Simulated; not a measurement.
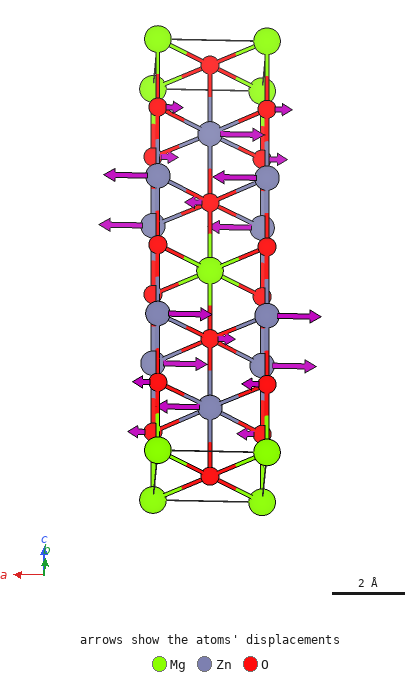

One vibrational mode of a crystal of MgZn₂O₃ (a generated structure) at the zone centre. The purple arrows are the displacements of the atoms (eigenvector over the root of the mass), of arbitrary overall length and sign. Style: ball-and-stick. Shown: the conventional cell (2 times the calculation's cell), from a free direction. Lengths and directions refer to the drawn axes.

These are results of DFT PBE, scalar-relativistic, plane waves, PAW, not measurements.

Input
```yaml
crystal:
  lattice:
    - [-1.5243550105, 1.5243550105, 6.4480900195]
    - [1.5243550105, -1.5243550105, 6.4480900195]
    - [1.5243550105, 1.5243550105, -6.4480900195]
  atoms:
    - { symbol: Mg, position: [0.0, 0.0, 0.0] }
    - { symbol: Zn, position: [0.6673431872, 0.6673431872, 0.0] }
    - { symbol: Zn, position: [0.3326568128, 0.3326568128, 0.0] }
    - { symbol: O, position: [0.8346136688, 0.8346136688, 0.0] }
    - { symbol: O, position: [0.5, 0.5, 0.0] }
    - { symbol: O, position: [0.1653863312, 0.1653863312, 0.0] }
basis:
  ecutwfc: 420
kpoints:
  mp_grid: { grid: [12, 12, 12] }
hamiltonian:
  xc: pbe
scf:
  occupations: { method: fixed }
output:
  eigenvalues: true
phonons:
  method: dfpt
  dielectric: true
  rigid_motions: translations
  eigenvectors: true
```

Launched with:
```bash
dft run input.yaml --threads 4 --pin off --max-ram 8192MiB --backend cpu --events-out ev --progress --plain --runs-dir out
```

Frequencies are those without the non-analytic (LO–TO) term.

Q: Describe the mode and give its frequency.

A: This is the E_g mode (doubly degenerate; one member of the set is drawn) at 15.2 meV, the lowest optical level, Raman-active by symmetry. The Mg and O (2b) atoms stay at rest; all motion is along a; atoms of one kind move against one another, with no net shift of any sublattice; the kinetic energy is shared as Zn 96 %, O 4 %.

A run of the PBE phonon calculation behind this took 8.3 min of wall time on 4 threads of Intel Xeon 6975P-C (Granite Rapids), with a peak memory of 3.9 GiB. The host was shared, so the time is rough. The program was a development build.
